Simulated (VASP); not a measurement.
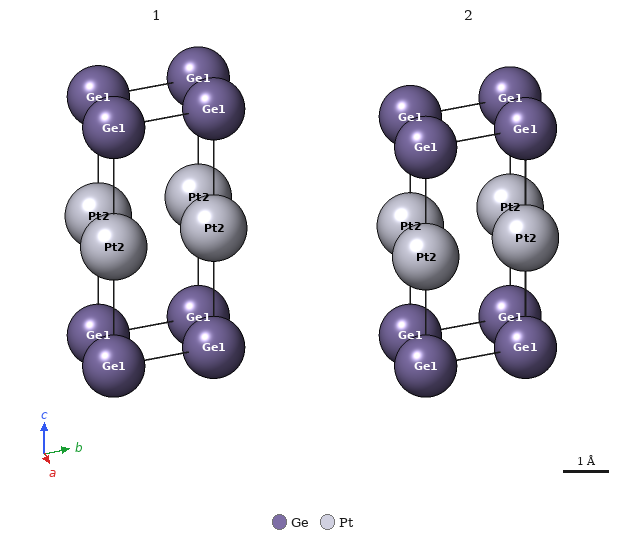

Two geometries of crystalline GePt (a generated structure, set up in P6/mmm), drawn at one scale. One is the start of a relaxation, the other its converged end. The picture is a spheres-only view of the cell of the calculation, seen from a free direction.

Level of theory: Kohn-Sham DFT of a periodic cell, PBE, VASP PAW PBE potentials, recommended in VASP. Settings: plane-wave cutoff 520 eV; k-point mesh 8 × 8 × 4; occupations gaussian; smearing width 0.15 eV; no spin polarisation.

### Which geometry has the lower energy?

Structure 2 is the relaxed one. The run lets cell and atoms move. After 12 geometry steps the energy has fallen by 92.4 meV per atom. All forces vanish by symmetry, so only the cell relaxes. Pressure: −8.74 GPa at the start and −0.34 GPa at the end. The atoms keep their places relative to the cell (all moves are under 0.005 Å). Cell: a = b 2.813 → 2.808 Å (−0.2 %), c 5.532 → 5.071 Å (−8.3 %). Volume −8.7 %. Some distances before and after: Ge1–Pt2 2.766 → 2.535 Å, Ge1–Ge1 2.813 → 2.808 Å, Pt2–Pt2 2.813 → 2.808 Å. The space group stays P6/mmm (No. 191). It ran on 1 thread of Intel(R) Xeon(R) Platinum 8375C CPU @ 2.90GHz (Ice Lake), with other jobs on the host.

Time and hardware: the PBE cell relaxation behind this (2 atoms in its input) took 45 s (wall time) on one MPI rank of Intel Xeon Platinum 8375C (Ice Lake). The command was `mpirun -np 1 vasp_std > vasp.out`. The machine was shared with other jobs.
